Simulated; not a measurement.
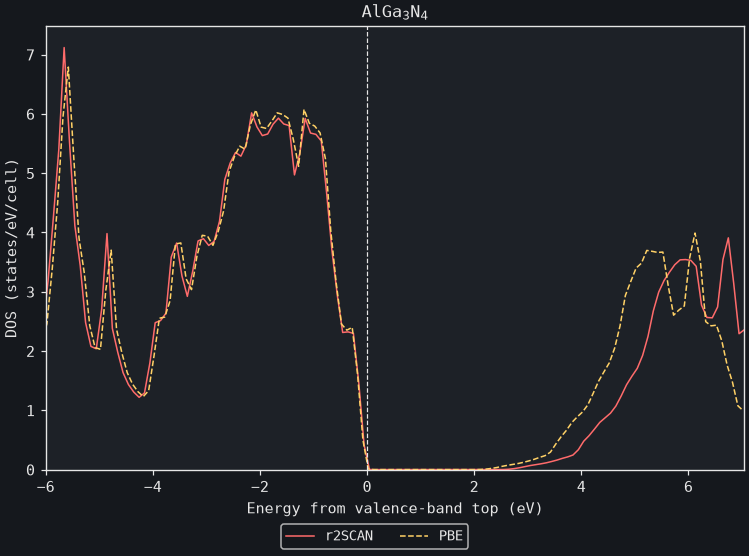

Total densities of states of AlGa3N4, space group P-4m2 (No. 115), 8 atoms in the cell, by two methods on the same cell. Each is counted from its own valence-band top.

Q: What changes from one method to the other?

A: r2SCAN gives a gap of 2.49 eV and PBE gives a gap of 2.05 eV.

Settings. r2SCAN: DFT r2SCAN, scalar-relativistic, plane waves, PAW, no spin polarisation, 8×8×4 k mesh, 500 eV cutoff, Gaussian smearing of 0.02 eV. PBE: DFT PBE, scalar-relativistic, plane waves, PAW, no spin polarisation, 8×8×4 k mesh, 420 eV cutoff, Gaussian smearing of 0.02 eV.

The structure is an invented one, so it need not be a known or stable phase.

Time and hardware: of two timed runs behind this (inputs of 8 atoms), the shorter took 91 s of wall time and the longer 1.7 min, on one thread of AMD EPYC 9B45 (Zen 5). The hosts were shared with other jobs. The program was a development build.
